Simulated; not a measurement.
**Geometry relaxation, with input and output: MoSi₂ (part 2 of 3)**

Continued. System: MoSi₂ (P1, 6 atoms in the cell). Method: DFT, PBEsol, plane waves, PAW, no spin polarisation; cutoff 420 eV, 4×6×6 k-mesh, Fermi–Dirac smearing of 0.05 eV. The structure was built on a prototype by a generator.

Geometry of the input (Å; fractional positions):
```
3.5827  1.9841  8.1654
-1.8832  1.0113  4.1181
-0.0293  -2.0417  4.1101
Si 0.1021  0.1572  0.2786
Si 0.3990  0.7506  0.7850
Mo 0.0004  -0.0034  -0.0040
Si 0.6130  0.2124  0.2285
Si 0.8875  0.7590  0.7868
Mo 0.5054  0.0104  -0.0384
```

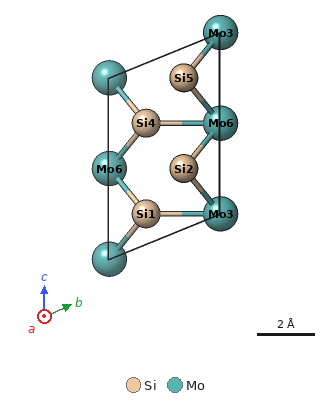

The geometry at step 10 of the log (ball-and-stick view of the reduced cell, along the a axis; atoms are numbered from 1 in the order of the input).

## The program's output, continued
```
relax step   7: F+E_penalty+E_count = -12284.20142938 eV  Δ(F+E_penalty+E_count) = -9.809e-1 eV  max|allowed force component| = 9.682e-1 eV/Å  Δτ_max = 0.1944 Å  P = -3.216 GPa  Ω = 81.472 Å³  energy of the carried Pulay correction = +2.100e-3 eV  (6 SCF iters, dr2 threshold 6.00e-7 eV, accepted)
Crystal: 6 atoms, lattice volume = 76.897 Å³
Basis set: ecut = 420 eV, 1511 PW (Γ), exchange–correlation on 128×64×64 points (8 copies of the dense FFT grid, shifted against one another)
iter 1 solved again at ethr=4.73e-4 eV; its pass at ethr=3.10e-3 eV (dr2=2.08e-1 eV) is discarded
SCF iter   1: F=—  HF=-12284.426746 eV  |F-HF|=—  |Δ(HF+E_count)|=         —  Δρ=1.82e-2  dr2=2.09e-1  ethr=4.73e-4  ⟨swp⟩=1.0  Hψ=13343  notcnv=0
preconditioner: auto → Kerker (q_TF=auto, 2.486 Å⁻¹)  [metal: Δε(μ)=0.017 eV  Ē_g=7.495 eV  σ=0.050 eV  W_gap=0.08  n_scr=20 (ndim 8)  ℏωp=22.4 eV  f_vac=0.000  D(μ)=0.80/eV (n_scr^D=2)]
SCF iter   2: F=—  HF=-12284.383347 eV  |F-HF|=—  |Δ(HF+E_count)|=   4.34e-2  Δρ=1.09e-2  dr2=7.76e-2  ethr=4.73e-4  ⟨swp⟩=1.0  Hψ=2128  notcnv=0
SCF iter   3: F=—  HF=-12284.357994 eV  |F-HF|=—  |Δ(HF+E_count)|=   2.54e-2  Δρ=6.80e-4  dr2=2.25e-4  ethr=1.76e-4  ⟨swp⟩=2.1  Hψ=3608  notcnv=0
SCF iter   4: F=—  HF=-12284.357972 eV  |F-HF|=—  |Δ(HF+E_count)|=   2.22e-5  Δρ=1.35e-4  dr2=1.09e-5  ethr=5.11e-7  ⟨swp⟩=2.5  Hψ=3786  notcnv=0
iter 5 did not close the SCF: its close was put off for the readings that it lacked (scf_convergence_deferred on its scf_iter line)
SCF iter   5: F=-12284.357970 eV  HF=-12284.357970 eV  |F-HF|=1.34e-7  |Δ(HF+E_count)|=   2.00e-6  Δρ=1.92e-5  dr2=2.66e-7  ethr=2.47e-8  ⟨swp⟩=2.4  Hψ=3334  notcnv=0
SCF iter   6: F=-12284.357970 eV  HF=-12284.357970 eV  |F-HF|=5.74e-9  |Δ(HF+E_count)|=   6.17e-8  Δρ=3.34e-6  dr2=9.50e-9  ethr=6.04e-10  ⟨swp⟩=6.0  Hψ=13417  notcnv=0
SCF 8 converged in 6 iterations: F = -12284.357970 eV  dr2 = 9.50e-9
  greatest PAW one-centre occupation: 0.999 electrons in one spin orbital (limit 2), on the Mo atom at site 2 (counted from 0), in its partial waves of l = 0
relax step   8: F+E_penalty+E_count = -12284.35796975 eV  Δ(F+E_penalty+E_count) = -1.565e-1 eV  max|allowed force component| = 9.088e-1 eV/Å  Δτ_max = 0.1949 Å  P = +8.937 GPa  Ω = 76.897 Å³  energy of the carried Pulay correction = +3.116e-3 eV  (6 SCF iters, dr2 threshold 6.00e-7 eV, accepted)
Crystal: 6 atoms, lattice volume = 79.624 Å³
Basis set: ecut = 420 eV, 1545 PW (Γ), exchange–correlation on 128×64×64 points (8 copies of the dense FFT grid, shifted against one another)
iter 1 solved again at ethr=9.58e-5 eV; its pass at ethr=3.10e-3 eV (dr2=4.21e-2 eV) is discarded
SCF iter   1: F=—  HF=-12284.541295 eV  |F-HF|=—  |Δ(HF+E_count)|=         —  Δρ=9.50e-3  dr2=4.29e-2  ethr=9.58e-5  ⟨swp⟩=1.1  Hψ=11950  notcnv=0
preconditioner: auto → Kerker (q_TF=auto, 2.471 Å⁻¹)  [metal: Δε(μ)=0.039 eV  Ē_g=7.249 eV  σ=0.050 eV  W_gap=0.19  n_scr=20 (ndim 8)  ℏωp=22.0 eV  f_vac=0.000  D(μ)=0.83/eV (n_scr^D=2)]
SCF iter   2: F=—  HF=-12284.533993 eV  |F-HF|=—  |Δ(HF+E_count)|=   7.30e-3  Δρ=5.63e-3  dr2=1.61e-2  ethr=9.58e-5  ⟨swp⟩=1.0  Hψ=2128  notcnv=0
SCF iter   3: F=—  HF=-12284.529774 eV  |F-HF|=—  |Δ(HF+E_count)|=   4.22e-3  Δρ=3.85e-4  dr2=6.86e-5  ethr=3.65e-5  ⟨swp⟩=2.7  Hψ=3547  notcnv=0
SCF iter   4: F=—  HF=-12284.529759 eV  |F-HF|=—  |Δ(HF+E_count)|=   1.48e-5  Δρ=5.30e-5  dr2=2.18e-6  ethr=1.56e-7  ⟨swp⟩=2.4  Hψ=3733  notcnv=0
iter 5 did not close the SCF: its close was put off for the readings that it lacked (scf_convergence_deferred on its scf_iter line)
SCF iter   5: F=-12284.529759 eV  HF=-12284.529759 eV  |F-HF|=4.93e-8  |Δ(HF+E_count)|=   5.08e-7  Δρ=1.10e-5  dr2=9.67e-8  ethr=4.96e-9  ⟨swp⟩=2.7  Hψ=3653  notcnv=0
SCF iter   6: F=-12284.529759 eV  HF=-12284.529759 eV  |F-HF|=2.05e-9  |Δ(HF+E_count)|=   2.50e-8  Δρ=1.77e-6  dr2=3.26e-9  ethr=2.20e-10  ⟨swp⟩=5.2  Hψ=12808  notcnv=0
SCF 9 converged in 6 iterations: F = -12284.529759 eV  dr2 = 3.26e-9
relax step   9: F+E_penalty+E_count = -12284.52975883 eV  Δ(F+E_penalty+E_count) = -1.718e-1 eV  max|allowed force component| = 1.016e-1 eV/Å  Δτ_max = 0.0748 Å  P = -0.209 GPa  Ω = 79.624 Å³  energy of the carried Pulay correction = +2.504e-3 eV  (6 SCF iters, dr2 threshold 6.00e-7 eV, accepted)
Crystal: 6 atoms, lattice volume = 79.566 Å³
Basis set: ecut = 420 eV, 1555 PW (Γ), exchange–correlation on 128×64×64 points (8 copies of the dense FFT grid, shifted against one another)
iter 1 solved again at ethr=2.34e-6 eV; its pass at ethr=3.10e-3 eV (dr2=1.03e-3 eV) is discarded
SCF iter   1: F=—  HF=-12284.536765 eV  |F-HF|=—  |Δ(HF+E_count)|=         —  Δρ=1.39e-3  dr2=1.12e-3  ethr=2.34e-6  ⟨swp⟩=2.0  Hψ=11406  notcnv=0
preconditioner: auto → Kerker (q_TF=auto, 2.472 Å⁻¹)  [metal: Δε(μ)=0.024 eV  Ē_g=7.258 eV  σ=0.050 eV  W_gap=0.12  n_scr=20 (ndim 8)  ℏωp=22.0 eV  f_vac=0.000  D(μ)=0.88/eV (n_scr^D=2)]
SCF iter   2: F=—  HF=-12284.536527 eV  |F-HF|=—  |Δ(HF+E_count)|=   2.38e-4  Δρ=8.02e-4  dr2=3.88e-4  ethr=2.34e-6  ⟨swp⟩=1.0  Hψ=2128  notcnv=0
SCF iter   3: F=—  HF=-12284.536401 eV  |F-HF|=—  |Δ(HF+E_count)|=   1.26e-4  Δρ=7.34e-5  dr2=4.81e-6  ethr=8.82e-7  ⟨swp⟩=2.8  Hψ=3729  notcnv=0
iter 4 did not close the SCF: its close was put off for the readings that it lacked (scf_convergence_deferred on its scf_iter line)
SCF iter   4: F=-12284.536399 eV  HF=-12284.536399 eV  |F-HF|=9.93e-8  |Δ(HF+E_count)|=   1.35e-6  Δρ=1.41e-5  dr2=1.63e-7  ethr=1.09e-8  ⟨swp⟩=2.1  Hψ=2969  notcnv=0
iter 5 did not close the SCF: its close was put off for the readings that it lacked (scf_convergence_deferred on its scf_iter line)
SCF iter   5: F=-12284.536399 eV  HF=-12284.536399 eV  |F-HF|=4.42e-9  |Δ(HF+E_count)|=   4.00e-8  Δρ=2.55e-6  dr2=6.95e-9  ethr=3.71e-10  ⟨swp⟩=2.2  Hψ=3109  notcnv=0
SCF iter   6: F=-12284.536399 eV  HF=-12284.536399 eV  |F-HF|=1.46e-10  |Δ(HF+E_count)|=   1.79e-9  Δρ=5.01e-7  dr2=2.34e-10  ethr=1.58e-11  ⟨swp⟩=4.9  Hψ=11184  notcnv=0
SCF 10 converged in 6 iterations: F = -12284.536399 eV  dr2 = 2.34e-10
relax step  10: F+E_penalty+E_count = -12284.53639924 eV  Δ(F+E_penalty+E_count) = -6.640e-3 eV  max|allowed force component| = 7.867e-3 eV/Å  Δτ_max = 0.0104 Å  P = +0.003 GPa  Ω = 79.566 Å³  energy of the carried Pulay correction = +2.517e-3 eV  (6 SCF iters, dr2 threshold 6.00e-7 eV, accepted)
Crystal: 6 atoms, lattice volume = 79.568 Å³
iter 1 solved again at ethr=5.58e-9 eV; its pass at ethr=3.10e-3 eV (dr2=2.45e-6 eV) is discarded
SCF iter   1: F=—  HF=-12284.536412 eV  |F-HF|=—  |Δ(HF+E_count)|=         —  Δρ=5.13e-5  dr2=2.84e-6  ethr=5.58e-9  ⟨swp⟩=2.2  Hψ=10514  notcnv=0
preconditioner: auto → Kerker (q_TF=auto, 2.472 Å⁻¹)  [metal: Δε(μ)=0.020 eV  Ē_g=7.258 eV  σ=0.050 eV  W_gap=0.10  n_scr=20 (ndim 8)  ℏωp=22.0 eV  f_vac=0.000  D(μ)=0.89/eV (n_scr^D=2)]
SCF iter   2: F=—  HF=-12284.536414 eV  |F-HF|=—  |Δ(HF+E_count)|=   1.73e-6  Δρ=2.80e-5  dr2=8.90e-7  ethr=5.58e-9  ⟨swp⟩=1.1  Hψ=2157  notcnv=0
SCF iter   3: F=—  HF=-12284.536414 eV  |F-HF|=—  |Δ(HF+E_count)|=   2.87e-7  Δρ=4.27e-6  dr2=3.24e-8  ethr=2.02e-9  ⟨swp⟩=2.2  Hψ=3000  notcnv=0
iter 4 did not close the SCF: its close was put off for the readings that it lacked (scf_convergence_deferred on its scf_iter line)
SCF iter   4: F=-12284.536414 eV  HF=-12284.536414 eV  |F-HF|=3.78e-10  |Δ(HF+E_count)|=   1.14e-8  Δρ=1.12e-6  dr2=7.96e-10  ethr=7.35e-11  ⟨swp⟩=2.0  Hψ=2995  notcnv=0
iter 5 did not close the SCF: its close was put off for the readings that it lacked (scf_convergence_deferred on its scf_iter line)
SCF iter   5: F=-12284.536414 eV  HF=-12284.536414 eV  |F-HF|=9.09e-12  |Δ(HF+E_count)|=  1.89e-10  Δρ=2.20e-7  dr2=2.53e-11  ethr=1.81e-12  ⟨swp⟩=2.0  Hψ=3118  notcnv=0
SCF iter   6: F=-12284.536414 eV  HF=-12284.536414 eV  |F-HF|=1.82e-12  |Δ(HF+E_count)|=  7.28e-12  Δρ=3.49e-8  dr2=1.06e-12  ethr=1.00e-12  ⟨swp⟩=4.0  Hψ=8961  notcnv=0
SCF 11 converged in 6 iterations: F = -12284.536414 eV  dr2 = 1.06e-12
relax step  11: F+E_penalty+E_count = -12284.53641373 eV  Δ(F+E_penalty+E_count) = -1.449e-5 eV  max|allowed force component| = 4.996e-4 eV/Å  Δτ_max = 0.0006 Å  P = +0.002 GPa  Ω = 79.568 Å³  energy of the carried Pulay correction = +2.516e-3 eV  (6 SCF iters, accepted)
Basis set: ecut = 420 eV, 1555 PW (Γ), exchange–correlation on 120×64×64 points (8 copies of the dense FFT grid, shifted against one another)
Initial wavefunctions: pseudopotential atomic-orbital guess (no wavefunctions were taken with the density)
iter 1 solved again at ethr=7.33e-8 eV; its pass at ethr=3.10e-3 eV (dr2=3.23e-5 eV) is discarded
SCF iter   1: F=—  HF=-12284.535678 eV  |F-HF|=—  |Δ(HF+E_count)|=         —  Δρ=1.68e-4  dr2=2.29e-6  ethr=7.33e-8  ⟨swp⟩=3.0  Hψ=15534  notcnv=0
preconditioner: auto → Kerker (q_TF=auto, 2.472 Å⁻¹)  [metal: Δε(μ)=0.021 eV  Ē_g=7.258 eV  σ=0.050 eV  W_gap=0.10  n_scr=20 (ndim 8)  ℏωp=22.0 eV  f_vac=0.000  D(μ)=0.89/eV (n_scr^D=2)]
SCF iter   2: F=—  HF=-12284.535674 eV  |F-HF|=—  |Δ(HF+E_count)|=   4.12e-6  Δρ=8.66e-5  dr2=5.82e-7  ethr=5.21e-9  ⟨swp⟩=1.0  Hψ=2128  notcnv=0
SCF iter   3: F=—  HF=-12284.535675 eV  |F-HF|=—  |Δ(HF+E_count)|=   5.10e-7  Δρ=3.38e-6  dr2=2.17e-9  ethr=1.32e-9  ⟨swp⟩=2.9  Hψ=3756  notcnv=0
SCF iter   4: F=—  HF=-12284.535675 eV  |F-HF|=—  |Δ(HF+E_count)|=   1.26e-9  Δρ=5.93e-7  dr2=1.26e-10  ethr=4.93e-12  ⟨swp⟩=2.1  Hψ=3701  notcnv=0
iter 5 did not close the SCF: its close was put off for the readings that it lacked (scf_convergence_deferred on its scf_iter line)
SCF iter   5: F=-12284.535675 eV  HF=-12284.535675 eV  |F-HF|=0.00e0  |Δ(HF+E_count)|=  7.28e-12  Δρ=5.14e-8  dr2=2.35e-12  ethr=1.00e-12  ⟨swp⟩=1.0  Hψ=2128  notcnv=0
SCF iter   6: F=-12284.535675 eV  HF=-12284.535675 eV  |F-HF|=3.64e-12  |Δ(HF+E_count)|=    0.00e0  Δρ=1.24e-8  dr2=6.13e-14  ethr=1.00e-12  ⟨swp⟩=3.6  Hψ=8000  notcnv=0
SCF 12 converged in 6 iterations: F = -12284.535675 eV  dr2 = 6.13e-14
relax step  12: F+E_penalty+E_count = -12284.53567480 eV  Δ(F+E_penalty+E_count) = +7.389e-4 eV  max|allowed force component| = 4.524e-4 eV/Å  Δτ_max = 0.0000 Å  P = -0.007 GPa  Ω = 79.568 Å³  stress off target by 2.33e-2 GPa  SCF on the basis re-selected at this cell (its energy is not comparable with the rows above)  (6 SCF iters)
```

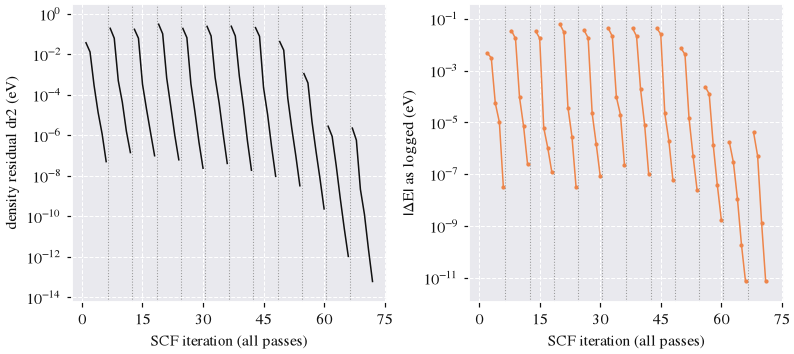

Convergence of the self-consistent field: density residual dr2 and size of the energy change against the SCF iteration. The dotted lines part the SCF passes of the relaxation: geometry steps, rejected trials and re-solves on a re-selected basis. The 12 passes take 6 iterations each, 72 in all.

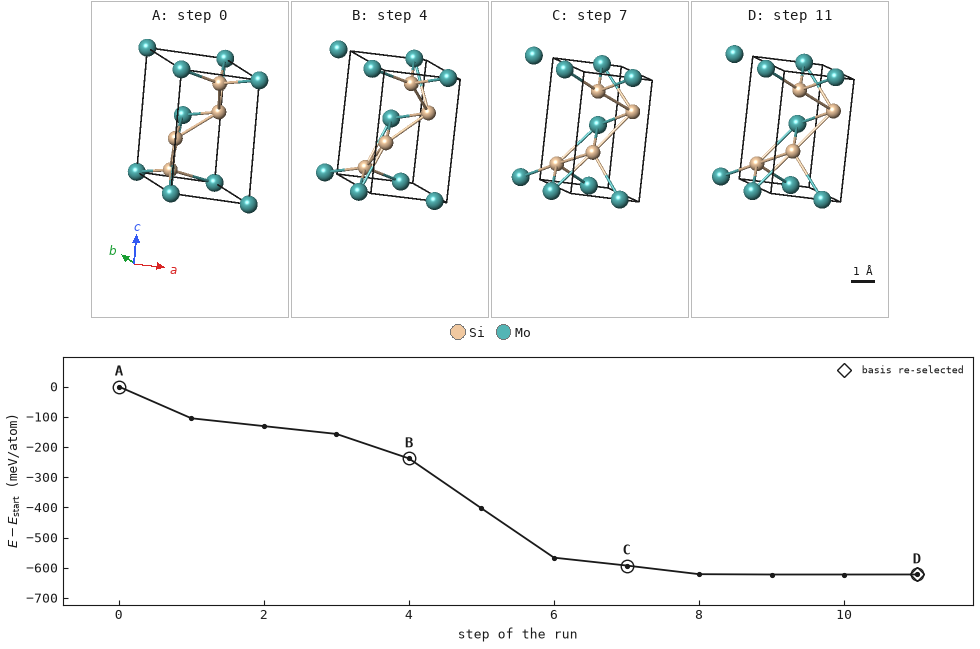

Frames of the relaxation (ball-and-stick view of the reduced cell, seen slightly off an axis) above the curves, on which the letters mark them (the first geometry is step 0 here and step 1 in the log).

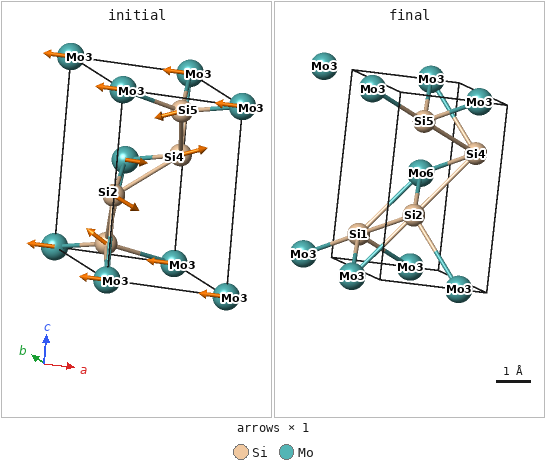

Before (left) and after (right) the relaxation, at one scale (ball-and-stick view of the reduced cell, seen slightly off an axis). The orange arrows give the displacements (without the part carried along by the change of the cell), at true length. Si2 moves most relative to the cell: 0.90 Å. Largest moves by element: Si 0.90 Å, Mo 0.84 Å. The volume changes by −13.3 %, with a 3.572 → 3.189 Å (−10.7 %), b 4.589 → 4.515 Å (−1.6 %), c 6.268 → 6.378 Å (+1.7 %), α 103.2° → 110.7°, β 92.5° → 90.0°, γ 112.0° → 110.7°. Among the contacts that change: Si2–Mo3 4.502 → 2.599 Å, Si1–Si2 4.338 → 2.616 Å, Mo3–Si4 4.289 → 2.599 Å, Si4–Si5 4.288 → 2.616 Å. New near contacts form: Mo3–Si4 (4.29 → 2.60 Å), Si1–Mo6 (4.22 → 2.60 Å), Si1–Si2 (3.47 → 2.58 Å), Si2–Mo3 (4.50 → 2.60 Å). The space group (tolerance 0.01 Å) goes from P1 (No. 1) to I4/mmm (No. 139). Over 10 geometry steps the energy falls by 623 meV per atom. Largest force component: 3 eV/Å at the start, 0.00045 eV/Å at the end. The pressure goes from 2.79 to −0.01 GPa. A last SCF at the same geometry on a re-selected plane-wave basis shifts the energy by +0.1 meV per atom. (Atoms are counted from 1 in the order of the input.)

```
basis re-selected at this cell: Δ(F+E_penalty+E_count) = +7.389e-4 eV, ΔP = -0.010 GPa vs the last step (what re-selecting the basis moved, of the pressure what is left beyond the Pulay correction that the steps carried, after the strain that the cell walked since its last selection, with what the two solves' SCF thresholds leave and, on support functions, any second-order correction that the steps lacked; it is no measure of the basis error at this ecutwfc). The dense FFT grid was sized anew with the basis: this SCF ran on 60×32×32 points, the steps before it on 64×32×32, so part of this shift can come from that change (see relax.cell in the input reference). This SCF's stress stands 2.33e-2 GPa from its target on what of the cell is left free (relax.cell.stress_tol is 5.00e-2 GPa) and its largest allowed force component is 4.52e-4 eV/Å (relax.f_tol is 1.00e-2 eV/Å): within both
SCF converged after 6 iterations
Free energy (F): -12284.535675 eV
Harris-Foulkes:  -12284.535675 eV  (|F-HF|=3.64e-12)
Internal energy: -12284.529136 eV  (E = F + TS)
E sigma→0 (E₀):  -12284.532405 eV
Entropy (-TS):   -0.006539 eV (-1.090 meV/atom)
Fermi energy:    16.097370 eV
--- Per-component energies (eV) ---
  E_band       = -87.926692
  E_kinetic    = 1064.507123
  E_local      = -2287.490910  (includes V_loc(G=0)·N_el)
  E_nonlocal   = 389.759610
  E_hartree    = 852.042950
  E_xc         = -594.099579
  E_vxc        = -658.274280  (∫ρ·V_xc dr)
  E_paw        = -8283.531628  (= ΣΔE_a)
  E_vpaw       = -300.514217  (= ΣTr[D̂ρ^β])
  E_aug_tail   = 0.000085  (compensation charges beyond the density's cutoff)
  E_ewald      = -3426.261627
  E_core_change = 0.544841  (= ΣΔE_core)
  E_smearing   = -0.006539  (= −TS)
  E_closure    = 0.000000  (closes the sum)
  Σ components = -12284.535675   (vs F -12284.535675, Δ=0.00e0)
--- Forces (eV/Å), atoms counted from 1 ---
  atom   1  Si     0.00012720     0.00006302     0.00038574
  atom   2  Si    -0.00012261    -0.00006017    -0.00039775
  atom   3  Mo    -0.00003236    -0.00006375    -0.00009592
  atom   4  Si     0.00017370     0.00011534     0.00045176
  atom   5  Si    -0.00014954    -0.00003360    -0.00045237
  atom   6  Mo     0.00000361    -0.00002084     0.00010853
  max |Σ_I F_I| component: 1.21e-9 eV/Å
--- Stress (GPa, compression-positive) ---
       -0.001728       0.014785      -0.015458
        0.014785      -0.008364      -0.011884
       -0.015458      -0.011884      -0.011892
  P = ⅓ Tr σ = -0.0073 GPa (-0.073 kbar)
--- Band table (eV; the first three rows and the last of 76) ---
  k-point 0: bands = ["-44.5251", "-44.5054", "-18.8971", "-18.7130", "-18.6918", "-18.6264", "-18.6246", "-18.5991", "2.5881", "6.4627", "6.5545", "9.6279", "11.0797", "11.5746", "12.6833", "12.9523", "13.4470", "13.4499", "13.4589", "13.4914", "15.5716", "16.4755", "18.3776", "19.2209", "19.2211", "19.3229", "19.6615", "19.6656"]
  k-point 1: bands = ["-44.5190", "-44.5020", "-18.8691", "-18.7049", "-18.6913", "-18.6874", "-18.6654", "-18.6381", "3.1434", "6.0383", "7.5359", "9.9617", "10.4486", "11.3475", "12.1173", "12.7845", "13.0985", "13.4043", "13.9559", "14.4386", "14.7794", "14.9718", "17.3518", "18.1454", "18.3620", "18.7638", "19.5845", "19.9295"]
  k-point 2: bands = ["-44.5057", "-44.4961", "-18.8188", "-18.8038", "-18.7980", "-18.6880", "-18.6790", "-18.6725", "4.6719", "6.3544", "7.9811", "9.1477", "10.5709", "10.7621", "11.9183", "12.3120", "12.9479", "13.2596", "13.6943", "13.9236", "14.2253", "14.2729", "16.6918", "17.3525", "18.4893", "18.7031", "19.5762", "19.9945"]
```

Run time: the PBEsol relaxation behind this (6 atoms in its input) needed 1.9 min of wall time on 2 threads of Arm Neoverse V1, with a peak memory of 0.47 GiB. The command was `dft run input.yaml --threads 2 --pin off --max-ram 2211MiB --backend cpu --events-out ev --progress --plain --runs-dir out`. The host was shared, and the program was a development build.
